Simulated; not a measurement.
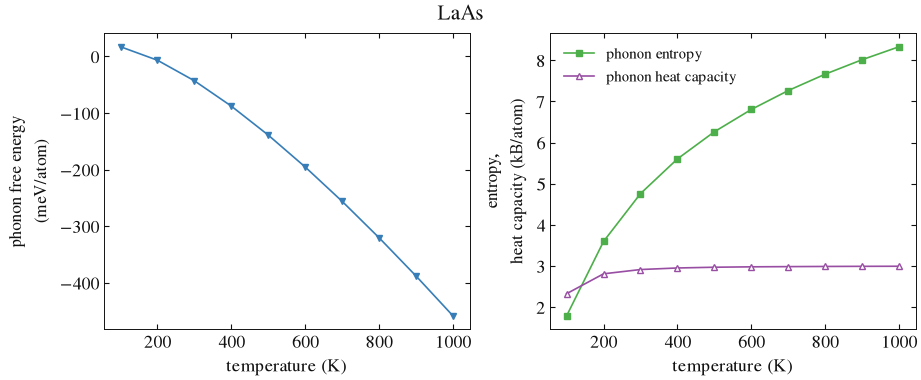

The plot gives the computed phonon free energy, phonon entropy and phonon heat capacity against temperature for LaAs, space group Fm-3m (No. 225) (cell built by us, not taken from a database).

Structure:
```
CELL_PARAMETERS angstrom
0.00000 3.05497 3.05497
3.05497 0.00000 3.05497
3.05497 3.05497 0.00000
ATOMIC_POSITIONS crystal
La 0.50000 0.50000 0.50000
As 0.00000 0.00000 0.00000
```

Method: plane-wave density functional theory, PAW datasets, Gaussian smearing 0.15 eV: harmonic lattice thermodynamics at fixed volume from displacements in the supercell given; kB is Boltzmann's constant. Level: PBEsol, no spin polarisation.

- PAW set: soft_2
- wave cutoff: 420 eV
- symmetry use: detected
- k mesh of unit cell: 10×10×10
- supercell: (2, 2, 2)

### Read off the course of the phonon free energy.

It falls from 17 meV/atom at temperature 100 K to −459 meV/atom at 1000 K.

### What does the phonon entropy do across the range?

It rises from 1.786 kB/atom at temperature 100 K to 8.329 kB/atom at 1000 K.

Note: a metal or a gap under 0.1 eV, low and unstable modes depend on mesh and smearing.

Run time: the PBEsol phonon run behind this needed 72 s (wall time) on 4 threads of Arm Neoverse V1, with a peak memory of 1.9 GiB. Command: `dft run input.yaml --threads 4 --pin off --max-ram 8192MiB --backend cpu --events-out ev --progress --plain --runs-dir out`. The host was shared, and the program was a development build.
